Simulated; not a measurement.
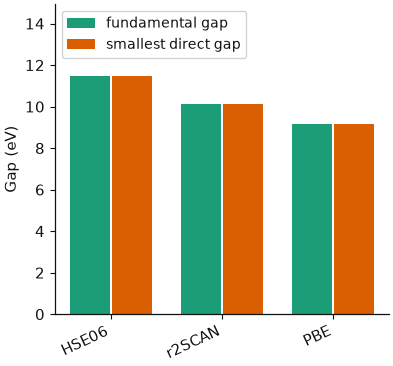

Gaps of LiF, space group P2_1/m, 4 atoms in the cell, NiAs type, shear (xy) strain −3.1%, at several levels of theory on one cell (plane waves and PAW; edges over the mesh and the special points).

How does the gap depend on the level, and does its kind change?

In rising order: PBE 9.17 eV, r2SCAN 10.14 eV and HSE06 11.49 eV. It is direct at every level.

Wall times with 4 atoms in the input: PBE single point, 1.8 s; r2SCAN single point, 3.9 s; HSE06 single point, 38 s. They ran on 4 threads (processor not recorded). Each time covers all that its run computed. The program was a development build.
